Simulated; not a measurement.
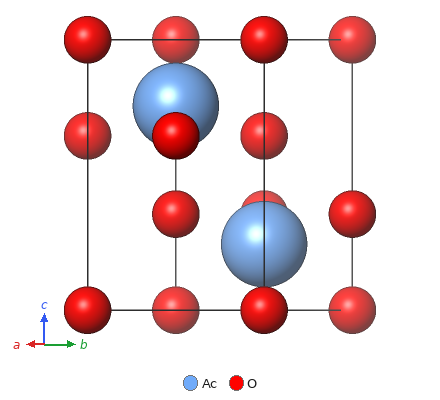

The structure, seen along [210]; the drawing may span several cells.

Given this structure, the geometry relaxed at fixed volume with DFT PBEsol, scalar-relativistic, plane waves, PAW, written in its standard cell:

```
CELL_PARAMETERS angstrom
4.06466 0.00000 0.00000
-2.03233 3.52010 0.00000
0.00000 0.00000 6.22567
ATOMIC_POSITIONS crystal
Ac 0.33333 0.66667 0.24430
Ac 0.66667 0.33333 0.75570
O 0.00000 0.00000 0.00000
O 0.33333 0.66667 0.64464
O 0.66667 0.33333 0.35536
```

> What does the kinematic electron diffraction pattern along [210] look like at 200 kV (B = 0.5 Å²)?

The spots form a rectangular net whose two shortest vectors correspond to d = 6.23 Å and 2.03 Å, 90.0° apart. They are 0 0 1 (weak) and 1 -2 0. The pattern has symmetry 2mm. Reflections such as 1 -2 -1, 1 -2 1, 2 -4 -1 are allowed by the space group alone, but for these atoms absent or too weak to see.

Strongest reflections with d > 0.80 Å, one of each family (|F|² from tabulated Gaussian fits of the electron scattering factors, times a small damping for the curvature of the Ewald sphere):

```json
{"hkl": "0 0 2", "d (Å)": "3.113", "I (strongest = 100)": "100"}
{"hkl": "1 -2 0", "d (Å)": "2.032", "I (strongest = 100)": "80"}
{"hkl": "1 -2 2", "d (Å)": "1.702", "I (strongest = 100)": "32"}
{"hkl": "0 0 4", "d (Å)": "1.556", "I (strongest = 100)": "25"}
{"hkl": "2 -4 0", "d (Å)": "1.016", "I (strongest = 100)": "14"}
{"hkl": "1 -2 4", "d (Å)": "1.236", "I (strongest = 100)": "14"}
```

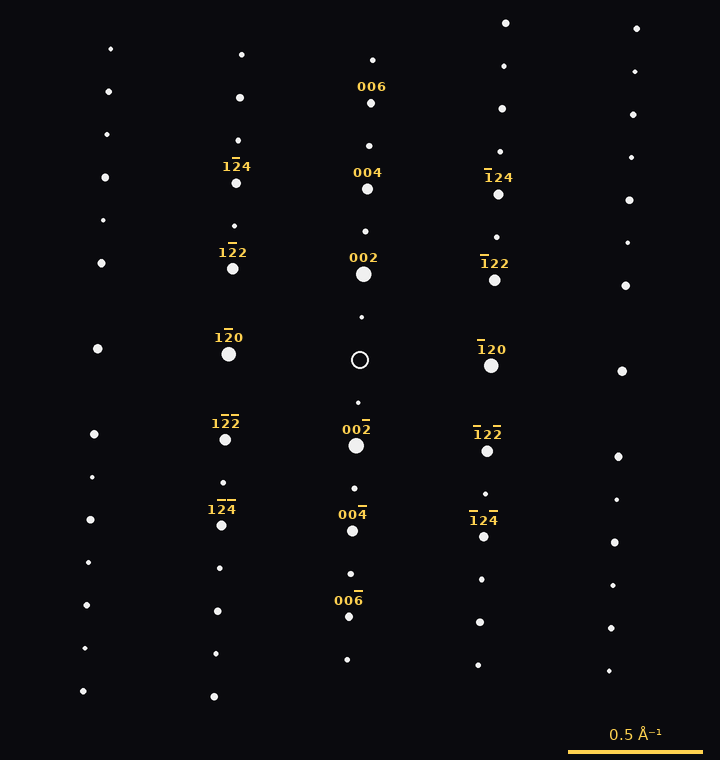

Calculated pattern, seen from the source side with [210] pointing towards the source.

A run of the PBEsol fixed-volume relaxation behind this (5 atoms in its input) took 6 s (wall time) on 4 threads of Arm Neoverse V2, with a peak memory of 0.71 GiB. The command was `dft run input.yaml --threads 4 --pin off --max-ram 8192MiB --backend cpu --events-out ev --progress --plain --runs-dir out`. The host was shared, so the time is rough. The program was a development build.
